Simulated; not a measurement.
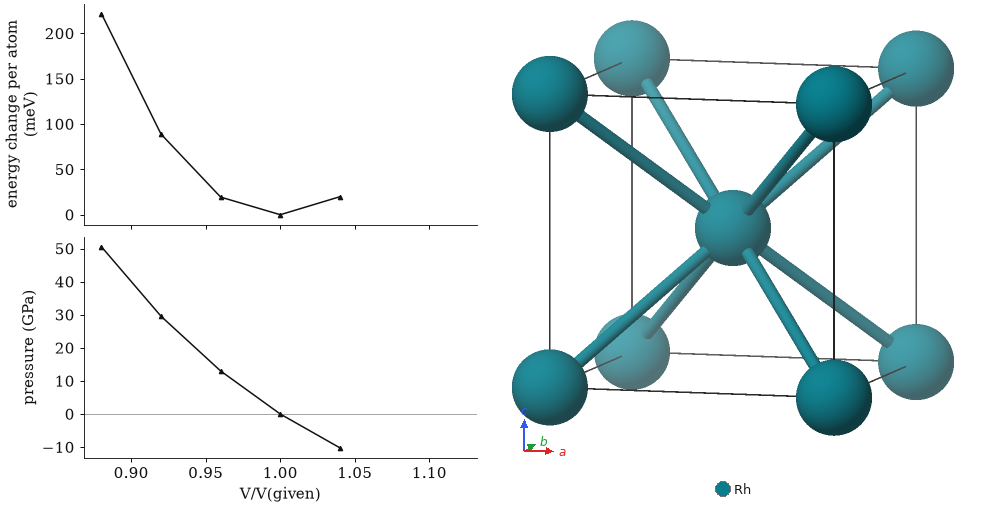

The plot gives the computed energy change per atom and pressure against V/V(given) for Rh, space group Im-3m (No. 229). The conventional cell is drawn beside the plot.

Cell as given: a = 2.605 Å, b = 2.605 Å, c = 2.605 Å, α = 109.47°, β = 109.47°, γ = 109.47°; 1 atom.

How it was computed, with an electronic-structure code: plane-wave DFT, scalar-relativistic PAW made under PBE with cores redone for the functional, no dispersion; the given relaxed cell is scaled uniformly, energy at zero smearing counts from the unscaled cell, pressure at the given Fermi-Dirac smearing is positive in compression. Level: LDA, no spin polarisation.

- wave cutoff: 420 eV
- smearing width: 0.1 eV
- k mesh: 16×16×16

V(given) is 13.61 Å³/atom.

The points at V/V(given) 1.08 and 1.12 are left out of the plot. What values does the calculation give there?

| V/V(given) | energy change per atom (meV) | pressure (GPa) |
| --- | --- | --- |
| 1.08 | 71 | −18.22 |
| 1.12 | 145 | −24.43 |

Time and hardware: 7 timed runs behind this took 0.85 to 1.7 s of wall time each (median 1.2 s), on 2 threads (processor not recorded). The program was a development build.
